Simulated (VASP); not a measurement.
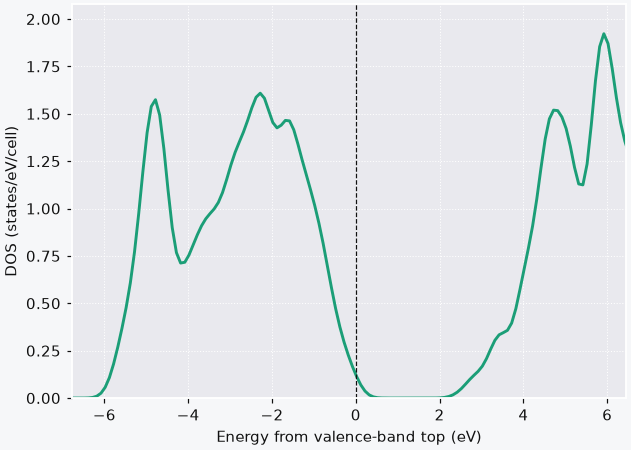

Density of states. Energies are counted from the top of the valence band. The DOS curve is built from the levels of the k mesh with Gaussians 0.55 eV wide, which also blur the band edges; ripples of that width can come from the mesh.

Structure: zincblende BeSe, space group F-43m (No. 216), 2 atoms in the primitive cell; cubic a = 5.135 Å.

Level of theory: PBEsol, VASP PAW PBE potentials, release 64 (Be, Se), no spin polarisation, no spin-orbit coupling, 10×10×10 k mesh, 520 eV cutoff; code VASP 6.6.1.

**Metal or insulator, going by the density of states?**

There is a gap; over the k points computed it is 2.46 eV (indirect; the smallest direct gap on the k mesh is 4.26 eV).

The PAW data sets were made with another functional. Spin-orbit coupling is left out, which matters for Se. LDA, GGA and most meta-GGA functionals understate gaps.

The PBEsol band structure behind this (2 atoms in its input) took 24 s of wall time on one MPI rank of Intel Xeon Platinum 8488C (Sapphire Rapids). Launch command: `mpirun -np 1 vasp_std > vasp.out`. The host was shared with other jobs, which can slow a run.
